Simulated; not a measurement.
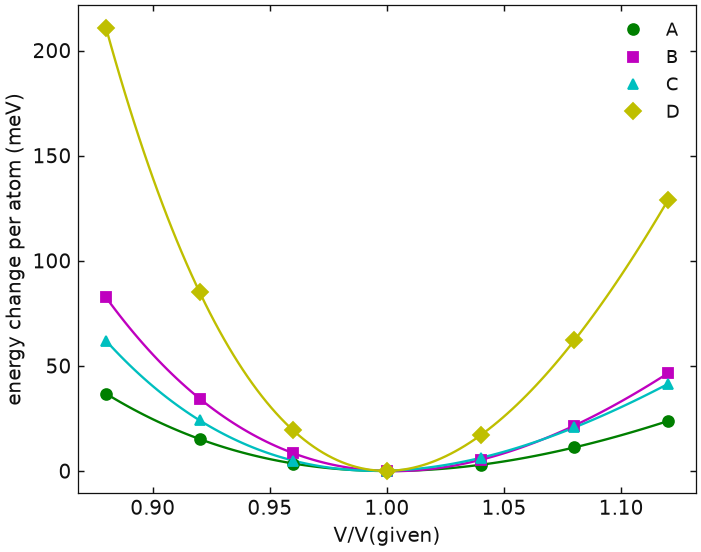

Plotted: energy change per atom against V/V(given), with one curve for each element, for In, Mg, Pb and Pt (all in space group Pm-3m (No. 221)). The labels are replaced by letters.

Calculation: plane-wave DFT, scalar-relativistic PAW made under PBE with cores redone for the functional, no dispersion; the given relaxed cell is scaled uniformly, energy at zero smearing counts from the unscaled cell, pressure at the given Fermi-Dirac smearing is positive in compression. Level: r2SCAN, no spin polarisation.

wave cutoff 500 eV; smearing width 0.1 eV.

### Which letter stands for which compound?

A: Mg; B: Pb; C: In; D: Pt.

Run times: 28 timed runs behind this (r2SCAN equation of state) needed 3 to 8 s of wall time each (median 5.3 s), on one thread of Intel Xeon Platinum 8259CL (Skylake/Cascade Lake). The hosts were shared, and the program was a development build.
